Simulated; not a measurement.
System: KYSe2, space group R-3m (No. 166), 4 atoms in the primitive cell, relaxed with r2SCAN; a = 4.200 Å, c = 22.831 Å (hexagonal axes). Starting point: PBE, built-in PAW set, no spin polarisation, no spin-orbit coupling, 4×4×4 k mesh, 420 eV cutoff, fixed occupations. Many-body step: G0W0 with empty bands 188, screening cutoff 80 eV and frequency treatment contour deformation.

In PBE the smallest gap over these k points is 1.93 eV, with direct gaps of 2.72 eV at F, 2.97 eV at Γ and 3.13 eV at Z.

What does G0W0 give?

Over the k points that were corrected, the smallest gap goes from 1.93 eV in PBE (Γ to F) to 3.12 eV in G0W0 (Γ to F), a change of +1.19 eV (+62 %). Counted from the valence top, the lowest empty level moves by +1.19 eV at F, +1.45 eV at Γ and +1.46 eV at Z; over the 10 points that were corrected the shifts run from +1.19 to +1.46 eV: a spread of 0.27 eV on a mean of 1.32 eV, so one scissor shift describes this level only roughly. The top filled level also moves against the valence top, by −0.09 eV at F. The quasiparticle weight (renormalisation factor) lies between 0.76 and 0.79 for the top filled and first empty levels.

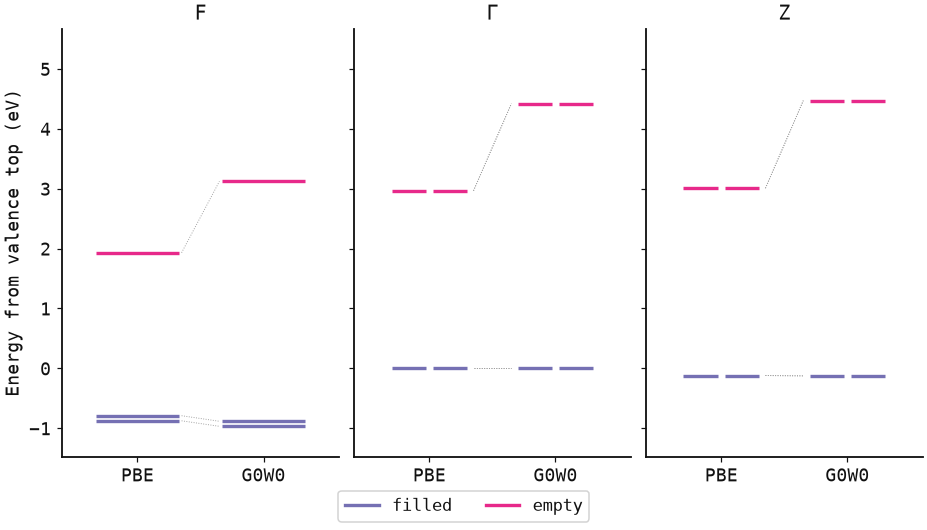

Levels at F, Γ and Z in PBE and in G0W0, each set counted from its own valence top. In reduced coordinates of the cell that was run, F is (0.5, 0.5, 0) and Z is (0.5, 0.5, 0.5).

```
k point  PBE direct gap (eV)  G0W0 direct gap (eV)
      F                 2.72                  4.01
      Γ                 2.97                  4.42
      Z                 3.13                  4.60
```

The k mesh is coarse (spacing up to 0.44 Å⁻¹), so the values aren't converged. Spin-orbit coupling is left out, which matters for Se. The cell was built by a generator and needn't be a form met in nature. Bands, cutoffs and mesh are finite, so these values aren't at the basis limit.

The run behind this (4 atoms in its input) took 2.5 min of wall time on 2 threads of Arm Neoverse V2, with a peak memory of 0.6 GiB. The command was `dft run input.yaml --threads 2 --pin off --max-ram 3686MiB --backend cpu --events-out ev --progress --plain --runs-dir out`. The host was shared, so the time is rough. The program was a development build.
